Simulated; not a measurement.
# WO3 (ReO3 type): from the first guess to the electronic structure, part 2 of 2

Task: find the zero-pressure cell of WO3 (ReO3 type) and describe its electrons. The start comes from a prototype table, not from a measured structure.

DFT PBE, scalar-relativistic, plane waves, PAW. Earlier steps stand in the parts before.

**7. The electronic structure**

File input.yaml:

```yaml
crystal:
  lattice:
    - [3.8261531403, 0.0, 0.0]
    - [0.0, 3.8261531403, 0.0]
    - [0.0, 0.0, 3.8261531403]
  atoms:
    - { symbol: W, position: [0.0, 0.0, 0.0] }
    - { symbol: O, position: [0.5, 0.0, 0.0] }
    - { symbol: O, position: [0.0, 0.0, 0.5] }
    - { symbol: O, position: [0.0, 0.5, 0.0] }
basis:
  ecutwfc: 420
  ecutrho_ratio: 4
kpoints:
  mp_grid: { grid: [8, 8, 8] }
  band_path:
    path:
      - [[0.0, 0.0, 0.0], [0.0, 0.5, 0.0], [0.5, 0.5, 0.0], [0.0, 0.0, 0.0], [0.5, 0.5, 0.5], [0.0, 0.5, 0.0]]
      - [[0.5, 0.5, 0.5], [0.5, 0.5, 0.0]]
    npoints: 14
hamiltonian:
  xc: pbe
scf:
  occupations: { method: gaussian, width: 0.05 }
  n_extra_bands: 13
output:
  forces: true
  stress: true
  eigenvalues: true
  populations: true
  dos: { projected: true, de: 0.02, nscf_kmesh: { grid: [12, 12, 12] } }
  bader: true
  write_density: true
  write_potential: true
  elf: true
  volumetric_format: npy
```

Command:

```console
$ dft run input.yaml --threads 2 --pin off --max-ram 2662MiB --backend cpu --events-out ev --progress --plain --runs-dir out
```

The log of the run:

```text
Warning: RAYON_NUM_THREADS=2 ignored (pool sized by the plan → 2); use --threads N
scf.n_extra_bands = 13 over 16 filled bands (N_el = 32.0): the run solves 29 bands
Engine: dft, aarch64-unknown-linux-gnu
Pseudopotentials: kind: paw
Pseudopotential: W, paw, valence charge 14, recommended cutoff 420 eV (normal), W.paw
Pseudopotential: O, paw, valence charge 6, recommended cutoff 420 eV (normal), O.paw
Functional definition: PBE
  parameter kappa = 0.804
  parameter beta = 0.06672455060314922
  exchange = pbe_x(kappa = kappa, mu = beta*pi^2/3)
  correlation = pbe_c(beta = beta)
Crystal: 4 atoms, lattice volume = 56.013 Å³
Basis set: ecut = 420 eV, 1045 PW (Γ), exchange–correlation on 54×54×54 points (8 copies of the dense FFT grid, shifted against one another)
Bands: 29, of which v1, the nominal top of the filled ones, is band 16 counted from 1 (15 counted from 0)
Symmetry: 48 space group operations
Space group: Pm-3m (ITA 221), of the structure as read, at distance tolerance 3.8e-5 Å
k-points: 35 of 512
Non-local potential: W, projectors of the file, l = 0: 3, l = 1: 2, l = 2: 2, l = 3: 1
Non-local potential: O, projectors of the file, l = 0: 2, l = 1: 2, l = 2: 1
PAW form: soft (Blöchl's): semilocal exchange-correlation on the pseudo side does not see the compensation charge
PAW one-centre angular grid: W, 590 points (default); XC on 64 Gauss nodes
PAW one-centre angular grid: O, 110 points (default); XC on 64 Gauss nodes
Initial density: superposition of atomic densities (neutral atoms: chi_scale 0, normalization atom), corrected by the library's trained network
Initial wavefunctions: pseudopotential atomic-orbital guess
Functional: x = pbe(κ = 0.804, μ = 0.2195149727645171), c = pbe(β = 0.06672455060314922)
SCF iter   1: F=—  HF=-12088.265065 eV  |F-HF|=—  |Δ(HF+E_count)|=         —  Δρ=3.31e-3  dr2=1.23e-3  ethr=1.77e-3  ⟨swp⟩=6.0  Hψ=5097  notcnv=0  defer=40
preconditioner: auto → Resta (q_TF=auto, 2.485 Å⁻¹)  ε∞=2.8  [insulator: Δε(μ)=0.638 eV  Ē_g=18.006 eV  σ=0.050 eV  W_gap=1.00  n_scr=18 (ndim 8)  ℏωp=24.3 eV  f_vac=0.201  D(μ)=0.00/eV (n_scr^D=0)  ε∞_Penn≈2.8]
SCF iter   2: F=—  HF=-12088.265201 eV  |F-HF|=—  |Δ(HF+E_count)|=   1.37e-4  Δρ=1.62e-3  dr2=2.91e-4  ethr=3.84e-6  ⟨swp⟩=2.3  Hψ=1934  notcnv=0  defer=152
SCF iter   3: F=—  HF=-12088.265211 eV  |F-HF|=—  |Δ(HF+E_count)|=   9.80e-6  Δρ=6.96e-4  dr2=2.37e-4  ethr=9.09e-7  ⟨swp⟩=2.0  Hψ=1248  notcnv=0  defer=152
SCF iter   4: F=—  HF=-12088.265165 eV  |F-HF|=—  |Δ(HF+E_count)|=   4.67e-5  Δρ=6.40e-5  dr2=1.22e-6  ethr=7.42e-7  ⟨swp⟩=2.4  Hψ=1105  notcnv=0  defer=152
SCF iter   5: F=—  HF=-12088.264123 eV  |F-HF|=—  |Δ(HF+E_count)|=   1.04e-3  Δρ=3.16e-5  dr2=2.12e-7  ethr=3.81e-9  ⟨swp⟩=2.4  Hψ=1344  notcnv=0  defer=152
SCF iter   6: F=-12088.264123 eV  HF=-12088.264123 eV  |F-HF|=8.29e-9  |Δ(HF+E_count)|=   1.82e-7  Δρ=1.14e-5  dr2=2.38e-8  ethr=3.13e-10  ⟨swp⟩=13.4  Hψ=6859  notcnv=0
SCF 1 converged in 6 iterations: F = -12088.264123 eV  dr2 = 2.38e-8
NSCF: frozen V_eff on 86 k-points
NSCF: frozen V_eff on 84 k-points
SCF converged after 6 iterations
Free energy (F): -12088.264123 eV
Harris-Foulkes:  -12088.264123 eV  (|F-HF|=8.29e-9)
Internal energy: -12088.264123 eV  (E = F + TS)
E sigma→0 (E₀):  -12088.264123 eV
Fermi energy:    6.185492 eV
--- Per-component energies (eV) ---
  E_band       = -356.035283
  E_kinetic    = 968.696656
  E_local      = -2734.548476  (includes V_loc(G=0)·N_el)
  E_nonlocal   = 140.726558
  E_hartree    = 1007.830387
  E_xc         = -484.879920
  E_vxc        = -516.452525  (∫ρ·V_xc dr)
  E_paw        = -9035.273159  (= ΣΔE_a)
  E_vpaw       = -230.130840  (= ΣTr[D̂ρ^β])
  E_aug_tail   = 0.007364  (compensation charges beyond the density's cutoff)
  E_ewald      = -1950.823533
  E_smearing   = -0.000000  (= −TS)
  E_closure    = 0.000000  (closes the sum)
  Σ components = -12088.264123   (vs F -12088.264123, Δ=0.00e0)
--- Forces (eV/Å), atoms counted from 1 ---
  atom   1  W     -0.00000000     0.00000000    -0.00000000
  atom   2  O      0.00000000    -0.00000000     0.00000000
  atom   3  O      0.00000000     0.00000000     0.00000000
  atom   4  O      0.00000000     0.00000000     0.00000000
  max |Σ_I F_I| component: 1.77e-29 eV/Å
--- Stress (GPa, compression-positive) ---
       -0.000506       0.000000       0.000000
       -0.000000      -0.000506       0.000000
        0.000000       0.000000      -0.000506
  P = ⅓ Tr σ = -0.0005 GPa (-0.005 kbar)
--- Band table (eV; the first three rows and the last of 35) ---
  k-point 0: bands = ["-68.9670", "-33.1526", "-33.1526", "-33.1526", "-12.4877", "-11.7056", "-11.7056", "2.7985", "2.7985", "2.7985", "4.7317", "4.7317", "4.7317", "4.8441", "4.8441", "4.8441", "6.4976", "6.4976", "6.4976", "11.3228", "11.3228", "12.6536", "19.9690", "20.2571", "20.2571", "22.5855", "22.5855", "22.5855", "27.5808"]
  k-point 1: bands = ["-68.9669", "-33.1628", "-33.1522", "-33.1522", "-12.4149", "-11.7027", "-11.5981", "2.2855", "2.7765", "2.7765", "4.2424", "4.2424", "4.3795", "4.6870", "4.8091", "4.8091", "6.5052", "7.2269", "7.2269", "11.3246", "12.0872", "12.9562", "19.6240", "20.2771", "20.4952", "22.5447", "22.5447", "23.2924", "26.8032"]
  k-point 2: bands = ["-68.9669", "-33.1870", "-33.1510", "-33.1510", "-12.2937", "-11.6955", "-11.2457", "0.8934", "2.6843", "2.6843", "3.5909", "3.5909", "3.8534", "4.5857", "4.8137", "4.8137", "6.5236", "8.4457", "8.4457", "11.3290", "13.1204", "14.0111", "18.6203", "20.9552", "21.1203", "22.4807", "22.4807", "24.8672", "25.3662"]
  k-point 34: bands = ["-68.9664", "-33.2137", "-33.2137", "-33.2137", "-10.4676", "-10.4676", "-10.4676", "-1.1582", "-1.1582", "-0.6454", "0.6046", "0.6046", "0.6046", "5.8699", "5.8699", "5.8699", "11.2513", "11.2513", "11.2513", "15.0771", "18.1600", "18.1600", "19.6178", "19.6178", "19.6178", "20.9017", "20.9017", "20.9017", "23.0820"]
--- Löwdin populations: 4 sites ---
  site symbol       q [e]
     0      W     12.0907
     1      O      6.5863
     2      O      6.5863
     3      O      6.5863
  spilling = 0.004704 (of n_electrons = 32.000000)
--- Bader charges: 4 sites ---
  site symbol  charge [e]  shift [e]
     0      W      3.1047     0.0063
     1      O     -1.0349     0.0021
     2      O     -1.0349     0.0021
     3      O     -1.0349     0.0021
  estimated error of the sums over rays = 1.7e-4 e
```

It took 21 s on 2 threads of Arm Neoverse V2, shared host; peak memory 0.34 GiB.

This gives: volume 14.003 Å³/atom, pressure 0.00 GPa, gap on the mesh 0.63 eV.

Band energies at the corners of the path (eV from the valence-band top), the three nearest on each side:

```
point             filled           empty
    Γ  -1.02 -1.02 -1.02  0.63 0.63 0.63
    X  -1.42 -1.05 -1.05  0.68 4.02 4.02
    M  -1.85 -1.85 -0.01  4.04 4.04 5.36
    R     0.00 0.00 0.00  5.38 5.38 5.38
```

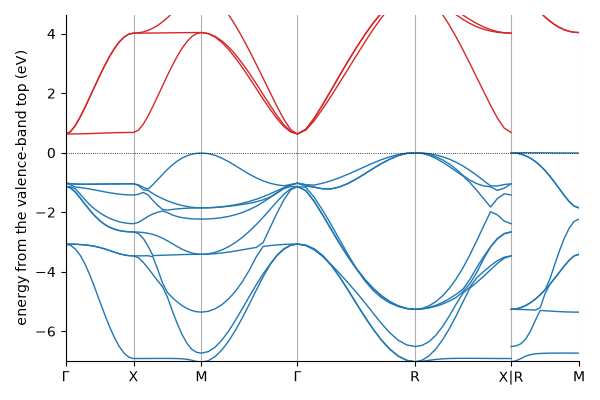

Bands along the path; filled bands blue, empty bands red. Levels are joined in order of energy over 14 intervals a leg, so crossings can look like kinks. Deeper bands lie below the window.

Counts of states by energy window, in eV from the valence-band top:

```
from  to  total  O 2p  W 5d
  -7  -6   1.81  1.15  0.55
  -6  -5   1.47  0.99  0.38
  -5  -4   2.84  1.90  0.83
  -4  -3   3.59  2.59  0.90
  -3  -2   1.86  1.52  0.27
  -2  -1   3.72  3.51  0.14
  -1   0   2.69  2.65  0.01
   0   1   0.09  0.02  0.06
   1   2   0.60  0.13  0.47
   2   3   0.99  0.31  0.66
   3   4   1.93  0.71  1.16
```

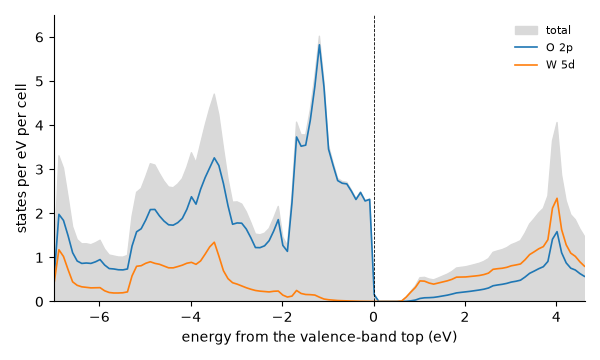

Total and projected density of states, in bins of 0.1 eV; the range shown is -7 to 4.62771 eV.

The projection uses the shells of the potentials' files: it has no valence p orbitals on W, so such weight is missing from the shares.

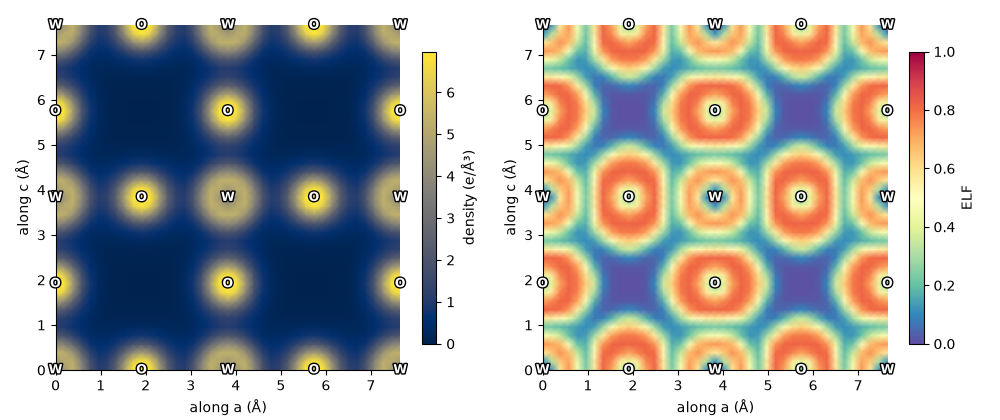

Density (left) and ELF (right) in a lattice plane of the grid's cell (edges 3.83 and 3.83 Å, at 0.000 of the third edge), which holds W and O. Only atoms in the plane are labelled; the density scale stops at 6.97 e/Å³. Both are smooth fields of the valence electrons: close to the nuclei they are not physical.

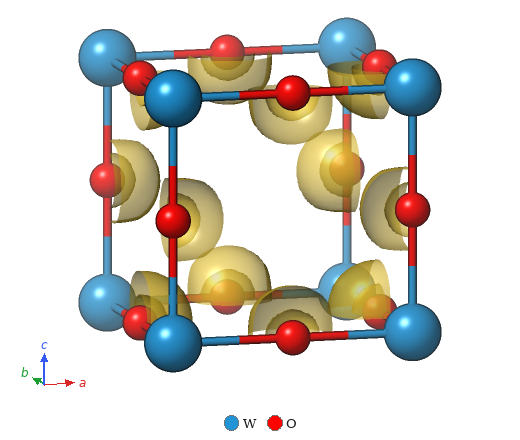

Surface of ELF = 0.76, drawn in one cell.

Outside the cores ELF peaks at 0.82 beside O, off the lines to its neighbours, 0.6 Å from O; 0.82 in the shell around O, 0.6 Å from O.

**8. Results**

What follows sums up all 2 parts. Changes of volume or cell count from the first structure of part 1.

| quantity | value |
| --- | --- |
| space group | Pm-3m (No. 221) |
| conventional cell | a = 3.826 Å, b = 3.826 Å, c = 3.826 Å, α = 90.00°, β = 90.00°, γ = 90.00° |
| volume | 14.003 Å³/atom |
| pressure | 0.00 GPa |
| gap | 0.63 eV on the path, indirect |
| Bader charges | W +3.10; O -1.03 e |
| highest ELF outside the cores | 0.82, about 0.6 Å from O |

In words: From the first run shown, the volume went from 16.00 to 14.00 Å³/atom (-12.5 %) in 4 runs, where the pressure is zero within 0.01 GPa. The valence top lies at R and the conduction bottom at Γ, 0.63 eV higher: an indirect gap; the top 0.3 eV of the valence band is led by O 2p (100 % of the projected weight), the lowest 1 eV of the conduction band by W 5d (83 % of the projected weight). It is the Kohn-Sham gap of a semilocal functional; such gaps usually fall short of measured ones. Bader charges of up to 3.1 e point to polar bonding. The Bader partition leaves W most positive, at +3.10 e. Spin–orbit coupling is left out, though the cell holds W; in elements this heavy it can shift levels and gaps by tenths of an eV. A separate test found that a distortion of this cell lowers its energy, so it is no minimum.
